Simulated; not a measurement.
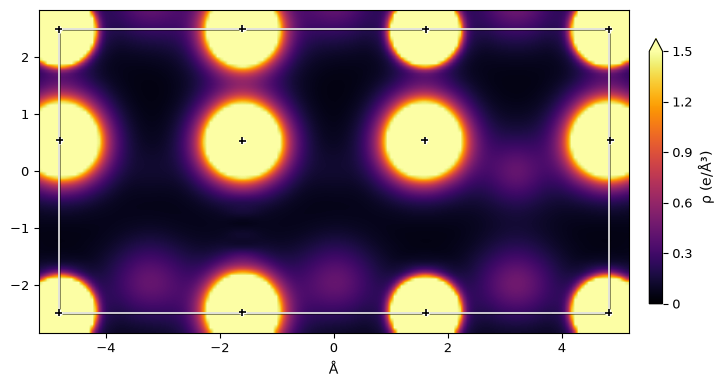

The valence electron density on a plane through atoms (crosses mark nuclei in the plane).

Level of theory: DFT PBE, scalar-relativistic, plane waves, PAW.

Candidates:
A. HfTe₂, a = 3.95 Å, b = 3.95 Å, c = 6.90 Å, α = 90.00°, β = 90.00°, γ = 120.00°. Space group P-3m1; a generated structure, not necessarily the stable one; changed on purpose from its base cell (volume × 0.94, shape and atoms relaxed).
B. Mg₂ZnO₃, a = 9.65 Å, b = 5.57 Å, c = 4.97 Å, α = 90.00°, β = 90.00°, γ = 90.00°. Space group Cmc2₁; a generated structure, not necessarily the stable one; changed on purpose from its base cell (volume × 0.91, shape and atoms relaxed); computed pressure about 13 GPa in this cell.
C. ZrH, a = 3.11 Å, b = 3.11 Å, c = 4.92 Å, α = 90.00°, β = 90.00°, γ = 90.16°. Space group Cccm; a generated structure, not necessarily the stable one; changed on purpose from its base cell (volume × 0.91, shape and atoms relaxed); computed pressure about 13 GPa in this cell.

**Which system is this?**

Candidate B: Mg₂ZnO₃ on the (010) plane of the conventional cell, which holds Mg, Zn and O. Mg–O (1.94 Å): the density is about 0.49 e/Å³ at the midpoint. Zn–O (1.97 Å): ρ is about 0.6 e/Å³ halfway.

Cost: 3 timed runs behind this (PBE fixed-volume relaxation; inputs of 3 to 12 atoms) took 41 s to 4.5 min of wall time each, on one thread of Intel Xeon Platinum 8259CL (Skylake/Cascade Lake). Launch command: `dft run input.yaml --threads 1 --pin off --max-ram 2560MiB --backend cpu --events-out ev --progress --plain --runs-dir out`. The hosts were shared, and the program was a development build.
